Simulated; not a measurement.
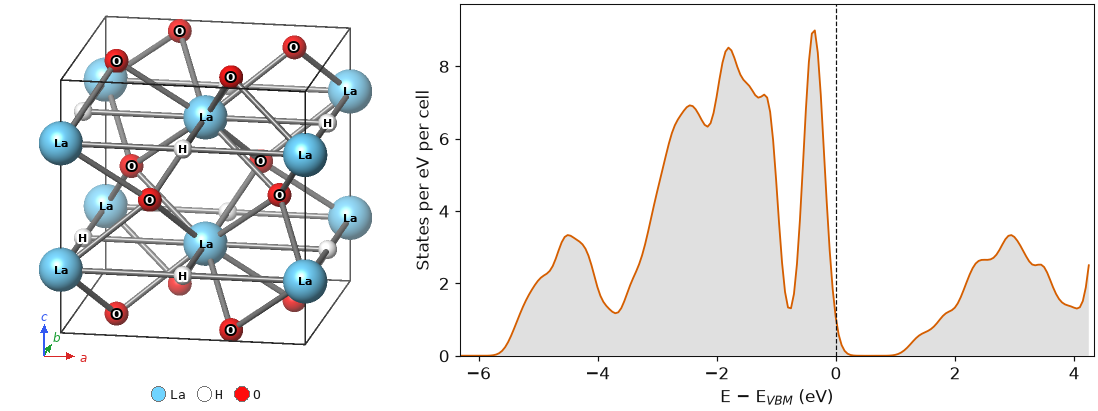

Density of states of LaHO₂, space group I4/mcm (No. 140), 8 atoms in the cell, NaAlTe2-140 type type, beside the structure. Level of theory: DFT, r2SCAN+rVV10, plane waves, PAW, no spin polarisation, 8×8×8 k mesh, 500 eV cutoff, Fermi-Dirac smearing of 0.03 eV. Energies are counted from the top of the valence band. The curve is built from the levels of the k mesh with Gaussians 0.3 eV wide, which also blur the band edges.

There is a gap; over the k points computed it is 1.16 eV (direct among those points). The upper group of valence states starts about 5.5 eV under the valence-band top, with a gap beneath it; it holds about 24 electrons a cell.

Run time: the r2SCAN+rVV10 single point behind this (8 atoms in its input) needed 15 s of wall time on 2 threads of AMD EPYC 7R13 (Zen 3), with a peak memory of 0.79 GiB. The host was shared, so the time is rough. The program was a development build.
